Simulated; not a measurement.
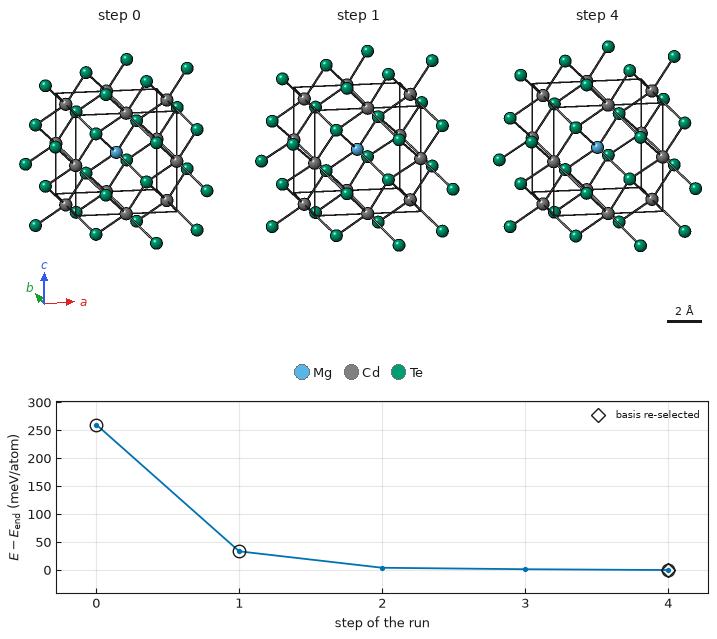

Frames of a relaxation of solid MgCd$_{3}$Te$_{4}$ (a generated structure, set up in P-43m) (coarse preliminary run), marked on the history of the run. Style: ball-and-stick. Shown: the cell of the calculation, slightly off an axis.

Theory: DFT PBE, scalar-relativistic, plane waves, PAW. Settings: plane-wave cutoff 420 eV; k-point mesh 4 × 4 × 4; occupations gaussian; smearing width 0.1 eV; no spin polarisation; cell and atoms relaxed; force threshold 0.04 eV/Å; at most 70 steps.

Describe the path.

The energy falls by 261 meV per atom in 3 accepted moves (4 points after the start). The largest force component goes from 0.33 to 0.0077 eV/Å. The pressure goes from 13.89 to 0.16 GPa. At 1 point the geometry stayed and the basis and grid were re-selected for the new cell (energy shift of 1.5 meV per atom at most each time). The largest moves relative to the cell, 0.030 Å, are those of Te atoms. Mg and Cd stay in place. The volume changes by +25.4 %, with a = b = c 6.103 → 6.581 Å (+7.8 %). Among the contacts that change: Cd–Te 2.642 → 2.860 Å, Mg–Te 2.642 → 2.819 Å. The space group stays P-43m (No. 215). The run took 73 s on 1 thread of Intel(R) Xeon(R) Platinum 8375C CPU @ 2.90GHz (Ice Lake) (shared host), peak memory 0.63 GiB. From step 0 to 1: Te atoms move most (0.05 Å), volume +15.3 %, energy −227 meV per atom. From step 1 to 4: Te atoms move most (0.02 Å), volume +8.7 %, energy −33.5 meV per atom.

```
step  E − E(0), meV/atom  largest force component, eV/Å  pressure, GPa  volume, Å³/atom                      note
   0                0.00                         0.3337          13.89           28.408                          
   1             -227.01                         0.0657           3.74           32.768                          
   2             -256.42                         0.0670           0.93           34.892                          
   3             -259.05                         0.0077           0.11           35.622                          
   4             -260.52                         0.0077           0.16           35.622  same geometry, new basis
```
